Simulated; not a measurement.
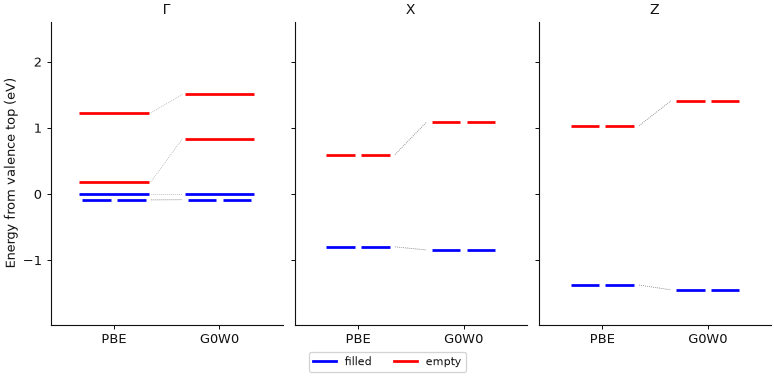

Levels at Γ, X and Z in PBE and in G0W0, each set counted from its own valence top. Degenerate partners of corrected states are drawn at the same energy. In reduced coordinates of the cell that was run, X is (0, 0, 0.5) and Z is (0.5, 0.5, −0.5).

System: chalcopyrite-type ZnGeAs₂, space group I-42d (No. 122), 8 atoms in the primitive cell, relaxed with r2SCAN; a = 5.673 Å, c = 11.201 Å (tetragonal axes). Starting point: PBE, built-in PAW set, no spin polarisation, no spin-orbit coupling, 4×4×4 k mesh, 420 eV cutoff, fixed occupations. Many-body step: G0W0 with empty bands 537, screening cutoff 120 eV and frequency treatment contour deformation.

### What does G0W0 do to the gap?

Over the k points that were corrected, the smallest gap goes from 0.18 eV in PBE (direct at Γ) to 0.84 eV in G0W0 (direct at Γ), a change of +0.66 eV.

### Is the correction a rigid shift of the empty levels?

Counted from the valence top, the lowest empty level moves by +0.66 eV at Γ, +0.49 eV at X and +0.37 eV at Z; over the 6 points that were corrected the shifts run from +0.37 to +0.66 eV: a spread of 0.29 eV on a mean of 0.49 eV, so one scissor shift doesn't describe this level. Only two empty levels a point were corrected, so a higher one could drop under them.

### What are the quasiparticle weights at the band edges?

The quasiparticle weight (renormalisation factor) lies between 0.72 and 0.75 for the top filled and first empty levels.

| k point | PBE direct gap (eV) | G0W0 direct gap (eV) |
| --- | --- | --- |
| Γ | 0.18 | 0.84 |
| X | 1.40 | 1.93 |
| Z | 2.41 | 2.85 |

The filled d shell of Zn makes such GW gaps lie low. The GW screening of so narrow a gap isn't settled on this k mesh. Spin-orbit coupling is left out, which matters for As and Ge. The k mesh is thin for GW. Bands, cutoffs and mesh are finite, so these values aren't at the basis limit.
